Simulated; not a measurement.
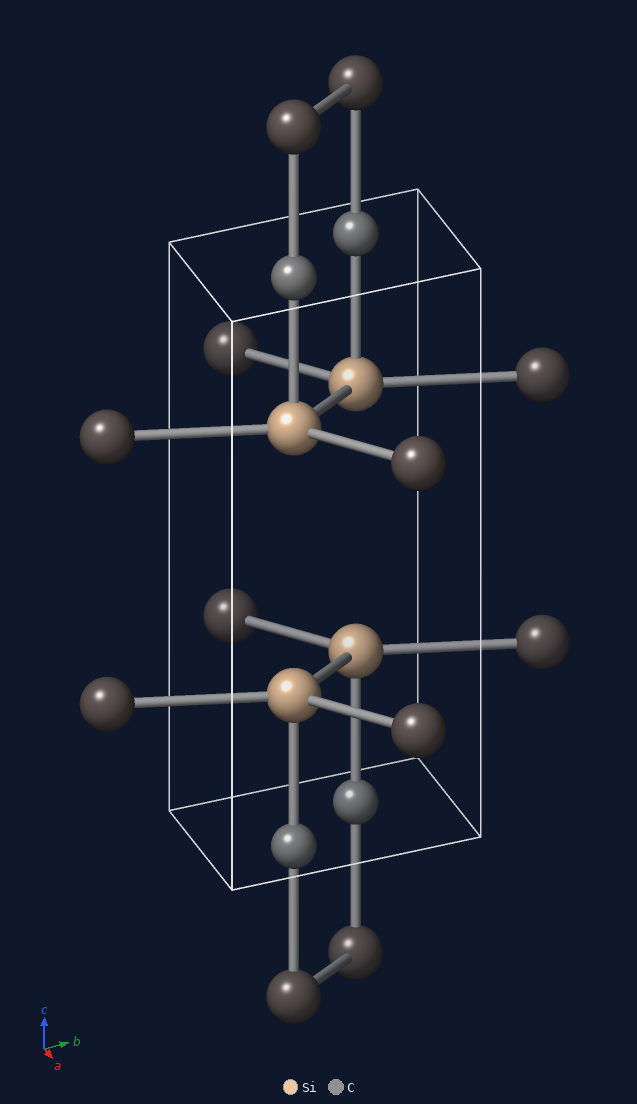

This ball-and-stick model is shown slightly off an axis. The wireframe shows the conventional unit cell. Bonded atoms from the next cells complete the picture, in fainter colours. Cell: a = 4.04 Å, b = 4.04 Å, c = 7.19 Å, α = 90.00°, β = 90.00°, γ = 120.00°.

The structure comes from a structure type filled with these elements by a generator (whether the compound takes this form wasn't checked). Earlier steps of the study may have refined or changed the cell and positions. A calculation with the program used it as input.

Question: Give a description of the structure.

Answer: Formula: Si₂C. The lattice is primitive hexagonal and the space group P6/mmm (No. 191). Atoms per cell: 6 (4 Si, 2 C). Si is linked to three Si and one C (about 2.3 Å to Si, 1.9 Å to C). Each C atom is coordinated by two Si in a linear arrangement at about 1.9 Å. The contacts within bonding distance build Si2C layers parallel to (001).

The calculation used DFT PBE, scalar-relativistic, plane waves, PAW, with wavefunction cutoff 420 eV, k-point mesh 12×12×6, Gaussian smearing of 0.1 eV, no spin polarisation.

Question: Is the electronic structure metallic or gapped?

Answer: No gap: in this calculation bands cross the Fermi level.

Question: What does a Bader analysis give?

Answer: Si +0.64 e; C -1.28 e.

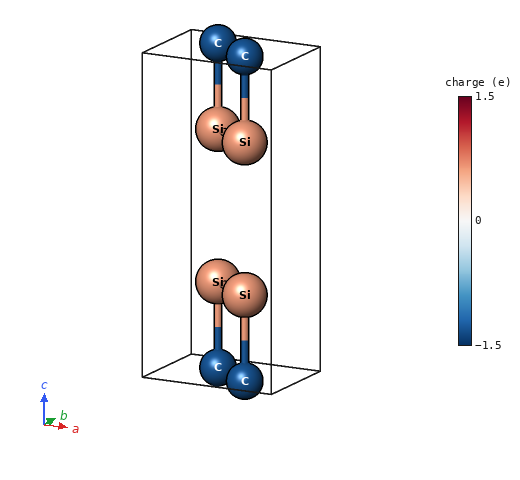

The atoms coloured by those charges. The run's cell of 6 atoms is drawn.

Question: Is the structure in equilibrium?

Answer: Yes. All forces vanish to within 0.01 eV/Å. The pressure is 0.0 GPa, close to zero.

The PBE single point behind this (6 atoms in its input) took 78 s on one thread of Arm Neoverse V1, with a peak memory of 0.47 GiB. The command was `dft run input.yaml --threads 1 --pin off --max-ram 2560MiB --backend cpu --events-out ev --progress --plain --runs-dir out`. The host was shared, so the time is rough. The program was a development build.
